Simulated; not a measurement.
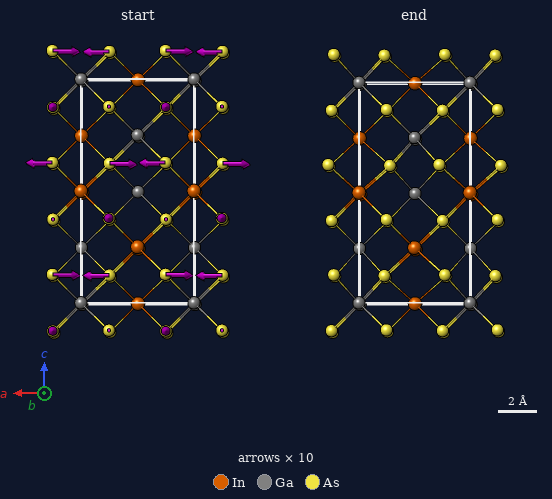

The structure of crystalline InGaAs₂ (built on the GaCuS2-122 type type) before (left) and after (right) a relaxation, at one scale. The purple arrows give the displacements (the part carried along by the change of the cell is left out), magnified 10 times.

A ball-and-stick model of the conventional cell (2 times the calculation's cell), seen from a free direction. Lengths and directions refer to the drawn axes.

Theory: DFT, PBEsol, plane waves, PAW. (plane-wave cutoff 420 eV; k-point mesh 6 × 6 × 6; occupations fermi dirac; smearing width 0.03 eV; no spin polarisation; cell and atoms relaxed; force threshold 0.01 eV/Å; at most 120 steps)

> Summarise the run.

The largest moves relative to the cell, 0.15 Å, are those of As atoms. In and Ga stay in place. The volume changes by −5.1 %, with a = b 5.991 → 5.883 Å (−1.8 %), c 11.861 → 11.680 Å (−1.5 %). Among the contacts that change: As–Ga 2.585 → 2.459 Å, As–In 2.586 → 2.629 Å. Among the angles between lasting bonds that change: Ga–As–Ga 109.2° → 114.9°, In–As–In 109.2° → 104.0°, As–Ga–As 110.0° → 107.1°. The space group stays I-42d (No. 122). Over 3 accepted moves (4 points after the start) the energy falls by 0.448 eV per cell of the calculation. Largest force component: 1.2 eV/Å at the start, under 0.0001 eV/Å at the end. The pressure goes from −2.00 to 0.01 GPa. The SCF was repeated once at an unchanged geometry on a basis and grid sized afresh for the cell, which shifted the energy by 1.9 meV per cell of the calculation at most. Cost: 65 s on 4 threads of Arm Neoverse V1 (shared host), peak memory 0.84 GiB.
